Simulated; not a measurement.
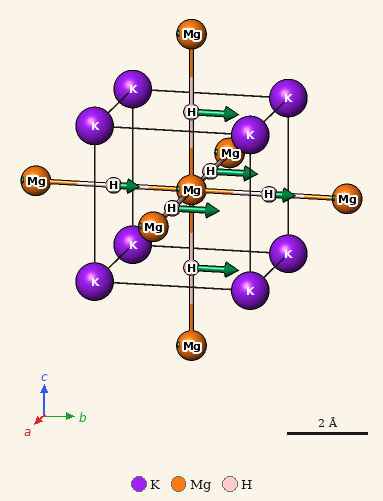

Phonons of solid KMgH3 (a generated structure), space group Pm-3m (No. 221), at the zone centre. The optical levels lie at 181 (×3), 578 (×3), 643 (×3), 1151 (×3) cm⁻¹. One mode is drawn. The green arrows are the displacements of the atoms (eigenvector over the root of the mass), of arbitrary overall length and sign. Style: ball-and-stick. Shown: the cell of the calculation, slightly off an axis. Only the shorter bonds are drawn.

Method: DFT PBE, scalar-relativistic, plane waves, PAW. (plane-wave cutoff 420 eV; k-point mesh 8 × 8 × 8; occupations fixed; no spin polarisation)

Frequencies are those without the non-analytic (LO–TO) term.

To which level does it belong?

Answer. The level at 578 cm⁻¹. This is the T₁u mode (triply degenerate; one member of the set is drawn), optical level 2 of 4, counted from below, infrared-active by symmetry. The K atoms hardly move; the kinetic energy is shared as H 93 %, Mg 7 %. Its infrared intensity is 170 (D/Å)²/amu for the set.

The PBE phonon run behind this took 2.3 min (wall time) on one thread of Intel Xeon 6975P-C (Granite Rapids), with a peak memory of 0.91 GiB. The host was shared with other jobs. The program was a development build.
